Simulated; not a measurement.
# Geometry relaxation of Ba8SbZr7O24 (part 1 of 3)

- system: Ba8SbZr7O24 (defect cell, 40 atoms in the cell)
- method: DFT, PBEsol, PAW, plane waves

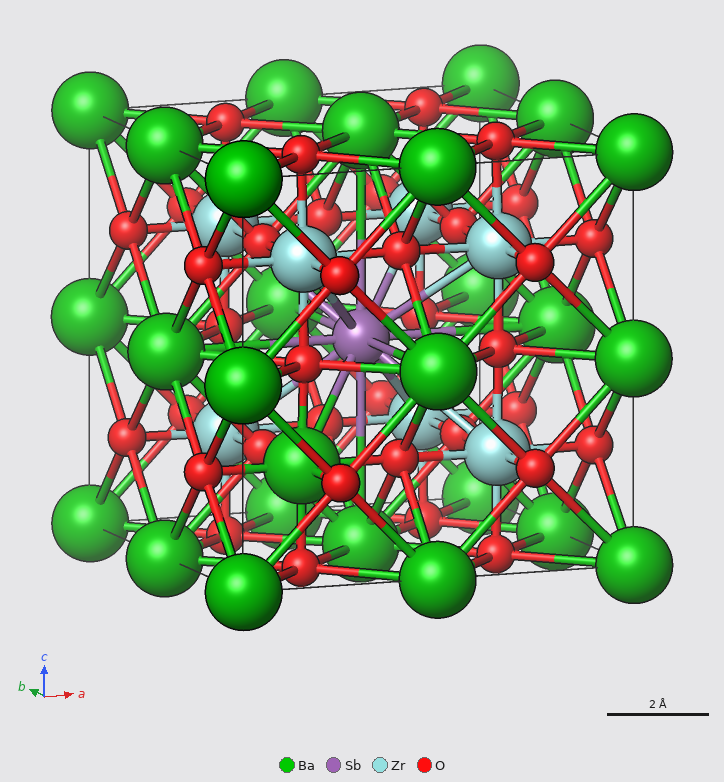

**Figure 1.** The structure as given in the input (ball-and-stick view of the cell of the calculation, seen slightly off an axis).

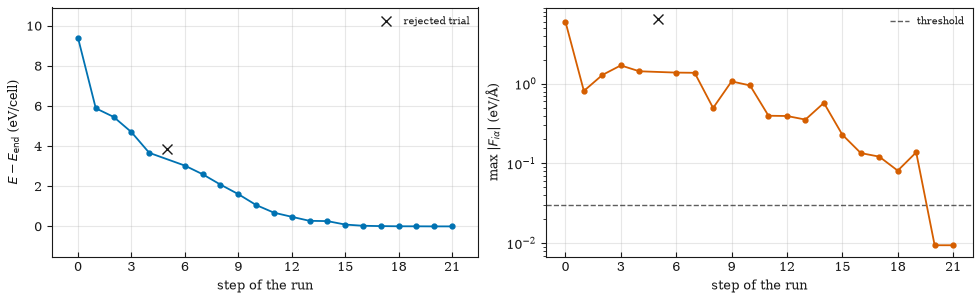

**Figure 2.** Progress of the relaxation, step by step (the first geometry is step 0 here and step 1 in the log).

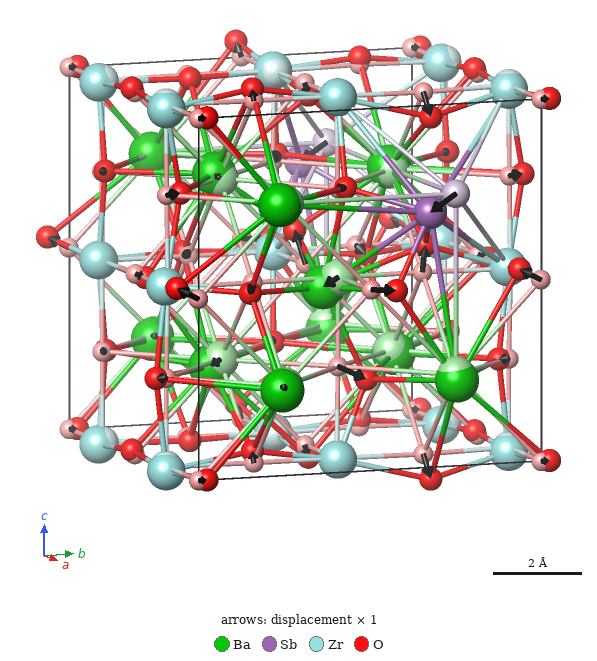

**Figure 3.** Start (faint) and end (solid) with the displacements as black arrows, at true length (ball-and-stick view of the cell of the calculation (origin shifted), seen slightly off an axis). The atom that moves furthest is O25 (0.83 Å). Largest moves by element: O 0.83 Å, Sb 0.79 Å, Ba 0.45 Å, Zr 0.10 Å. The cell stays as it was. Distances before and after: Sb9–O35 2.987 → 2.031 Å, Sb9–O29 2.952 → 2.030 Å, Sb9–O18 2.940 → 2.031 Å, Ba3–O25 2.969 → 3.758 Å. New near contacts form: Sb9–O18 (2.94 → 2.03 Å), Sb9–O29 (2.95 → 2.03 Å), Sb9–O35 (2.99 → 2.03 Å). Among the angles that change: Ba8–O33–Zr11 179.9° → 132.1°, Ba8–O25–Zr13 179.4° → 131.8°, Ba8–O17–Zr10 178.1° → 132.3°. The energy falls by 9.408 eV per cell of the calculation in 21 geometry steps. Largest force component: 6 eV/Å at the start, 0.0094 eV/Å at the end. The line search rejected the trial step at point 5 (counted from 0) and went back. (Atoms are counted from 1 in the order of the input.)

The input and output of the run follow.

### The input
```yaml
crystal:
  lattice:
    - [8.361961, 0.000000, 0.000000]
    - [0.000000, 8.361961, 0.000000]
    - [0.000000, 0.000000, 8.361961]
  atoms:
    - { symbol: Ba, position: [0.002423, 0.999382, 0.000094] }
    - { symbol: Ba, position: [0.001016, 0.999257, 0.500329] }
    - { symbol: Ba, position: [0.997065, 0.501083, 0.998450] }
    - { symbol: Ba, position: [0.000189, 0.498370, 0.499514] }
    - { symbol: Ba, position: [0.499223, 0.000026, 0.997410] }
    - { symbol: Ba, position: [0.501399, 0.000434, 0.501257] }
    - { symbol: Ba, position: [0.499028, 0.500141, 0.001830] }
    - { symbol: Ba, position: [0.249527, 0.250282, 0.248829], spin: 0.125 }
    - { symbol: Sb, position: [0.498892, 0.499808, 0.501399], spin: 0.125 }
    - { symbol: Zr, position: [0.251909, 0.245367, 0.749386] }
    - { symbol: Zr, position: [0.252651, 0.752289, 0.246205] }
    - { symbol: Zr, position: [0.248990, 0.748774, 0.752246] }
    - { symbol: Zr, position: [0.749217, 0.248719, 0.248340] }
    - { symbol: Zr, position: [0.753688, 0.250999, 0.748001] }
    - { symbol: Zr, position: [0.751761, 0.748952, 0.251417] }
    - { symbol: Zr, position: [0.748413, 0.751562, 0.747863] }
    - { symbol: O, position: [0.247849, 0.250713, 0.002085], spin: 0.125 }
    - { symbol: O, position: [0.254005, 0.247579, 0.495347], spin: 0.125 }
    - { symbol: O, position: [0.250001, 0.748461, 0.996877] }
    - { symbol: O, position: [0.247432, 0.750930, 0.501895] }
    - { symbol: O, position: [0.745610, 0.247496, 0.002749] }
    - { symbol: O, position: [0.752009, 0.248227, 0.499756] }
    - { symbol: O, position: [0.757602, 0.747660, 0.000208] }
    - { symbol: O, position: [0.748694, 0.750150, 0.496955] }
    - { symbol: O, position: [0.997631, 0.250226, 0.249681], spin: 0.125 }
    - { symbol: O, position: [0.997018, 0.248384, 0.749690] }
    - { symbol: O, position: [0.999794, 0.753109, 0.249182] }
    - { symbol: O, position: [0.002305, 0.750202, 0.751123] }
    - { symbol: O, position: [0.500768, 0.252328, 0.249700], spin: 0.125 }
    - { symbol: O, position: [0.503815, 0.249856, 0.752395] }
    - { symbol: O, position: [0.501463, 0.746996, 0.251195] }
    - { symbol: O, position: [0.499715, 0.749123, 0.749306] }
    - { symbol: O, position: [0.251322, 0.000478, 0.247733], spin: 0.125 }
    - { symbol: O, position: [0.249990, 0.003835, 0.749584] }
    - { symbol: O, position: [0.246069, 0.497602, 0.249042], spin: 0.125 }
    - { symbol: O, position: [0.247645, 0.499787, 0.746587] }
    - { symbol: O, position: [0.750414, 0.002936, 0.250379] }
    - { symbol: O, position: [0.747901, 0.998878, 0.749871] }
    - { symbol: O, position: [0.748290, 0.492278, 0.252829] }
    - { symbol: O, position: [0.750906, 0.500394, 0.752533] }
  symmetry: { detect: false }
kpoints:
  mp_grid: { grid: [1, 1, 1], shift: [0.25, 0.25, 0.25] }
hamiltonian:
  xc: pbesol
magnetization:
  spin_polarized: true
scf:
  occupations: { method: fermi_dirac, width: 0.01 }
relax:
  f_tol: 0.03
  max_steps: 80
  escape_saddle: false
  adjacent_minimum: "off"
output:
  forces: true
  eigenvalues: true
  populations: true
```

Command:
```bash
dft run in.yaml --threads 8 --pin off --max-ram 13300MiB --runs-dir r --events-out ev --progress --plain
```

### The program's output
```
Pseudopotentials: kind: paw
Functional definition: PBEsol
  exchange = pbesol_x
  correlation = pbesol_c
Crystal: 40 atoms, lattice volume = 584.688 Å³
Basis set: ecut = 420 eV, 11459 PW (Γ), exchange–correlation on 120×120×120 points (8 copies of the dense FFT grid, shifted against one another)
Bands: 202, of which v1, the nominal top of the filled ones, is band 162 counted from 1 (161 counted from 0)
Symmetry: 1 space group operations
k-points: 1
Non-local potential: Ba, projectors of the file, l = 0: 3, l = 1: 2, l = 2: 2, l = 3: 2
Non-local potential: Sb, projectors of the file, l = 0: 2, l = 1: 2, l = 2: 2, l = 3: 2
Non-local potential: Zr, projectors of the file, l = 0: 3, l = 1: 2, l = 2: 2, l = 3: 2
Non-local potential: O, projectors of the file, l = 0: 2, l = 1: 2, l = 2: 1
PAW form: soft (Blöchl's): semilocal exchange-correlation on the pseudo side does not see the compensation charge
PAW frozen core: Ba, regenerated for the run's functional, and the local potential with it (the file was generated under x = pbe(κ = 0.804, μ = 0.2195149727645171), c = pbe(β = 0.06672455060314922))
PAW frozen core: Sb, regenerated for the run's functional, and the local potential with it (the file was generated under x = pbe(κ = 0.804, μ = 0.2195149727645171), c = pbe(β = 0.06672455060314922))
PAW frozen core: Zr, regenerated for the run's functional, and the local potential with it (the file was generated under x = pbe(κ = 0.804, μ = 0.2195149727645171), c = pbe(β = 0.06672455060314922))
PAW frozen core: O, regenerated for the run's functional, and the local potential with it (the file was generated under x = pbe(κ = 0.804, μ = 0.2195149727645171), c = pbe(β = 0.06672455060314922))
PAW one-centre angular grid: Ba, 194 points (default); XC on 64 Gauss nodes
PAW one-centre angular grid: Sb, 590 points (default); XC on 64 Gauss nodes
PAW one-centre angular grid: Zr, 590 points (default); XC on 64 Gauss nodes
PAW one-centre angular grid: O, 110 points (default); XC on 64 Gauss nodes
Initial density: superposition of atomic densities (chi_scale 0.1, normalization cell, long waves kept (reshape's long-wave potential 0.18 eV rms))
Starting moments: Σ|m| = 1 μB on 8 of 40 sites
Initial wavefunctions: pseudopotential atomic-orbital guess
Functional: x = pbesol(κ = 0.804, μ = 0.12345679012345678), c = pbesol(β = 0.046)
SCF iter   1: F=—  HF=-95722.455254 eV  |F-HF|=—  |Δ(HF+E_count)|=         —  Δρ=3.31e-2 (↑3.31e-2 ↓3.26e-2)  dr2=4.60e1  dr2_m=7.56e-2  M=1.000 μB ∫|m|=1.037 μB  β_m=0.30  ethr=3.10e-3  ⟨swp⟩=7.0  Hψ=1852  notcnv=0  defer=26
Mixer restart at iter 1: flushing history
preconditioner: auto → Resta (q_TF=auto, 2.471 Å⁻¹)  ε∞=5.2  [insulator: Δε(μ)=0.167 eV  Ē_g=11.669 eV  σ=0.010 eV  W_gap=1.00  n_scr=146 (ndim 8)  ℏωp=23.8 eV  f_vac=0.000  D(μ)=0.05/eV (n_scr^D=0)  ε∞_Penn≈5.2]
spin=Collinear: Resta preconditioning applied to the charge; magnetization (m = ρ↑ − ρ↓) channel mixes plain (no charge-response kernel on spin).
SCF iter   2: F=—  HF=-95719.311788 eV  |F-HF|=—  |Δ(HF+E_count)|=    3.14e0  Δρ=1.85e-2 (↑1.85e-2 ↓1.75e-2)  dr2=1.93e1  dr2_m=4.42e-2  M=1.000 μB ∫|m|=1.045 μB  β_m=0.49  ethr=3.10e-3  ⟨swp⟩=3.0  Hψ=650  notcnv=0  defer=62
SCF iter   3: F=—  HF=-95722.532782 eV  |F-HF|=—  |Δ(HF+E_count)|=    3.22e0  Δρ=8.77e-3 (↑8.77e-3 ↓8.77e-3)  dr2=3.96e0  dr2_m=9.26e-3  M=1.000 μB ∫|m|=1.070 μB  β_m=0.54  ethr=3.10e-3  ⟨swp⟩=4.0  Hψ=657  notcnv=0  defer=62
SCF iter   4: F=—  HF=-95722.281281 eV  |F-HF|=—  |Δ(HF+E_count)|=   2.52e-1  Δρ=6.65e-3 (↑4.63e-3 ↓6.65e-3)  dr2=6.15e-1  dr2_m=2.59e-2  M=1.000 μB ∫|m|=1.373 μB  β_m=0.54  ethr=1.23e-3  ⟨swp⟩=3.0  Hψ=654  notcnv=0  defer=62
SCF iter   5: F=—  HF=-95722.622285 eV  |F-HF|=—  |Δ(HF+E_count)|=   3.41e-1  Δρ=2.75e-3 (↑1.75e-3 ↓2.75e-3)  dr2=1.00e-1  dr2_m=7.22e-3  M=1.000 μB ∫|m|=1.394 μB  β_m=0.74  ethr=1.91e-4  ⟨swp⟩=3.0  Hψ=733  notcnv=0  defer=62
SCF iter   6: F=—  HF=-95722.716381 eV  |F-HF|=—  |Δ(HF+E_count)|=         —  Δρ=2.22e-3 (↑1.06e-3 ↓2.22e-3)  dr2=4.76e-2  dr2_m=9.84e-3  M=1.000 μB ∫|m|=1.790 μB  β_m=0.74  ethr=3.11e-5  ⟨swp⟩=3.0  Hψ=750  notcnv=0  defer=62
Mixer restart at iter 6: flushing history
SCF iter   7: F=—  HF=-95722.714846 eV  |F-HF|=—  |Δ(HF+E_count)|=   1.53e-3  Δρ=1.03e-3 (↑1.03e-3 ↓8.24e-4)  dr2=1.72e-2  dr2_m=8.63e-4  M=1.000 μB ∫|m|=1.778 μB  β_m=0.70  ethr=1.47e-5  ⟨swp⟩=3.0  Hψ=709  notcnv=0  defer=62
SCF iter   8: F=—  HF=-95722.715934 eV  |F-HF|=—  |Δ(HF+E_count)|=   1.09e-3  Δρ=6.96e-4 (↑4.82e-4 ↓6.96e-4)  dr2=4.65e-3  dr2_m=8.30e-4  M=1.000 μB ∫|m|=1.841 μB  β_m=0.69  ethr=5.33e-6  ⟨swp⟩=2.0  Hψ=775  notcnv=0  defer=62
SCF iter   9: F=—  HF=-95722.715634 eV  |F-HF|=—  |Δ(HF+E_count)|=   3.00e-4  Δρ=3.27e-4 (↑1.87e-4 ↓3.27e-4)  dr2=6.66e-4  dr2_m=2.41e-4  M=1.000 μB ∫|m|=1.855 μB  β_m=0.75  ethr=1.44e-6  ⟨swp⟩=2.0  Hψ=734  notcnv=0  defer=62
SCF iter  10: F=—  HF=-95722.715753 eV  |F-HF|=—  |Δ(HF+E_count)|=   1.19e-4  Δρ=1.57e-4 (↑1.01e-4 ↓1.57e-4)  dr2=2.29e-4  dr2_m=5.56e-5  M=1.000 μB ∫|m|=1.874 μB  β_m=0.73  ethr=2.06e-7  ⟨swp⟩=2.0  Hψ=683  notcnv=0  defer=62
SCF iter  11: F=—  HF=-95722.715759 eV  |F-HF|=—  |Δ(HF+E_count)|=   6.05e-6  Δρ=5.26e-5 (↑3.49e-5 ↓5.26e-5)  dr2=3.39e-5  dr2_m=4.15e-6  M=1.000 μB ∫|m|=1.881 μB  β_m=0.72  ethr=7.09e-8  ⟨swp⟩=2.0  Hψ=710  notcnv=0  defer=62
SCF iter  12: F=—  HF=-95722.715762 eV  |F-HF|=—  |Δ(HF+E_count)|=   2.63e-6  Δρ=2.30e-5 (↑1.39e-5 ↓2.30e-5)  dr2=7.38e-6  dr2_m=7.33e-7  M=1.000 μB ∫|m|=1.883 μB  β_m=0.75  ethr=1.05e-8  ⟨swp⟩=2.0  Hψ=624  notcnv=0  defer=62
SCF iter  13: F=—  HF=-95722.715763 eV  |F-HF|=—  |Δ(HF+E_count)|=   1.01e-6  Δρ=1.15e-5 (↑6.99e-6 ↓1.15e-5)  dr2=1.43e-6  dr2_m=1.81e-7  M=1.000 μB ∫|m|=1.883 μB  β_m=0.85  ethr=2.28e-9  ⟨swp⟩=2.0  Hψ=677  notcnv=0  defer=62
SCF iter  14: F=—  HF=-95722.715764 eV  |F-HF|=—  |Δ(HF+E_count)|=   8.39e-7  Δρ=3.15e-5 (↑6.01e-6 ↓3.15e-5)  dr2=1.90e-5  dr2_m=1.11e-6  M=1.000 μB ∫|m|=1.880 μB  β_m=0.70  ethr=4.42e-10  ⟨swp⟩=16.0  Hψ=2393  notcnv=0
SCF iter  15: F=-95722.715762 eV  HF=-95722.715763 eV  |F-HF|=9.91e-7  |Δ(HF+E_count)|=   7.62e-7  Δρ=6.78e-6 (↑1.39e-6 ↓6.78e-6)  dr2=1.15e-6  dr2_m=5.38e-8  M=1.000 μB ∫|m|=1.882 μB  ethr=4.42e-10  ⟨swp⟩=2.5  Hψ=722  notcnv=0
SCF 1 converged in 15 iterations: F = -95722.715762 eV  dr2 = 1.15e-6
  greatest PAW one-centre occupation: 0.997 electrons in one spin orbital (limit 2), on the Sb atom at site 8 (counted from 0), in its partial waves of l = 2
relax step   1: F+E_penalty+E_count = -95722.71576185 eV  Δ(F+E_penalty+E_count) = +0.000e0 eV  max|allowed force component| = 6.024e0 eV/Å  Δτ_max = 0.0000 Å  (15 SCF iters, dr2 threshold 2.25e-5 eV, accepted)
Initial density: handed on by an earlier stage of this run
Starting moments: Σ|m| = 1 μB on 8 of 40 sites; this step starts from the density that it was given
Initial wavefunctions: those handed on with the density
iter 1 solved again at ethr=3.13e-4 eV; its pass at ethr=3.10e-3 eV (dr2=1.01e0 eV) is discarded
SCF iter   1: F=—  HF=-95726.224493 eV  |F-HF|=—  |Δ(HF+E_count)|=         —  Δρ=7.44e-3 (↑6.19e-3 ↓7.44e-3)  dr2=1.01e0  dr2_m=9.20e-2  M=1.000 μB ∫|m|=1.175 μB  β_m=0.30  ethr=3.13e-4  ⟨swp⟩=1.0  Hψ=1745  notcnv=0  defer=58
preconditioner: auto → Resta (q_TF=auto, 2.471 Å⁻¹)  ε∞=3.9  [insulator: Δε(μ)=0.111 eV  Ē_g=15.556 eV  σ=0.010 eV  W_gap=0.99  n_scr=146 (ndim 8)  ℏωp=26.6 eV  f_vac=0.000  D(μ)=0.77/eV (n_scr^D=0)  ε∞_Penn≈3.9]
spin=Collinear: Resta preconditioning applied to the charge; magnetization (m = ρ↑ − ρ↓) channel mixes plain (no charge-response kernel on spin).
SCF iter   2: F=—  HF=-95726.240191 eV  |F-HF|=—  |Δ(HF+E_count)|=   1.57e-2  Δρ=5.12e-3 (↑4.14e-3 ↓5.12e-3)  dr2=4.29e-1  dr2_m=4.77e-2  M=1.000 μB ∫|m|=1.150 μB  β_m=0.57  ethr=3.13e-4  ⟨swp⟩=2.0  Hψ=422  notcnv=0  defer=62
relax step   2: F+E_penalty+E_count = -95726.23551998 eV  Δ(F+E_penalty+E_count) = -3.520e0 eV  max|allowed force component| = 8.132e-1 eV/Å  Δτ_max = 0.1968 Å  (8 SCF iters, dr2 threshold 1.00e-4 eV, accepted)
preconditioner: auto → Resta (q_TF=auto, 2.471 Å⁻¹)  ε∞=4.9  [insulator: Δε(μ)=0.174 eV  Ē_g=12.048 eV  σ=0.010 eV  W_gap=1.00  n_scr=146 (ndim 8)  ℏωp=23.9 eV  f_vac=0.001  D(μ)=0.03/eV (n_scr^D=0)  ε∞_Penn≈4.9]
spin=Collinear: Resta preconditioning applied to the charge; magnetization (m = ρ↑ − ρ↓) channel mixes plain (no charge-response kernel on spin).
relax step   3: F+E_penalty+E_count = -95726.66438075 eV  Δ(F+E_penalty+E_count) = -4.289e-1 eV  max|allowed force component| = 1.289e0 eV/Å  Δτ_max = 0.1950 Å  (10 SCF iters, dr2 threshold 4.13e-5 eV, accepted)
preconditioner: auto → Resta (q_TF=auto, 2.471 Å⁻¹)  ε∞=3.9  [insulator: Δε(μ)=0.234 eV  Ē_g=15.588 eV  σ=0.010 eV  W_gap=1.00  n_scr=146 (ndim 8)  ℏωp=26.6 eV  f_vac=0.001  D(μ)=0.00/eV (n_scr^D=0)  ε∞_Penn≈3.9]
spin=Collinear: Resta preconditioning applied to the charge; magnetization (m = ρ↑ − ρ↓) channel mixes plain (no charge-response kernel on spin).
```

Time and hardware: the PBEsol relaxation behind this (40 atoms in its input) needed 77 s (wall time) on 8 threads of AMD EPYC 9R45. The host was shared, and the program was a development build.
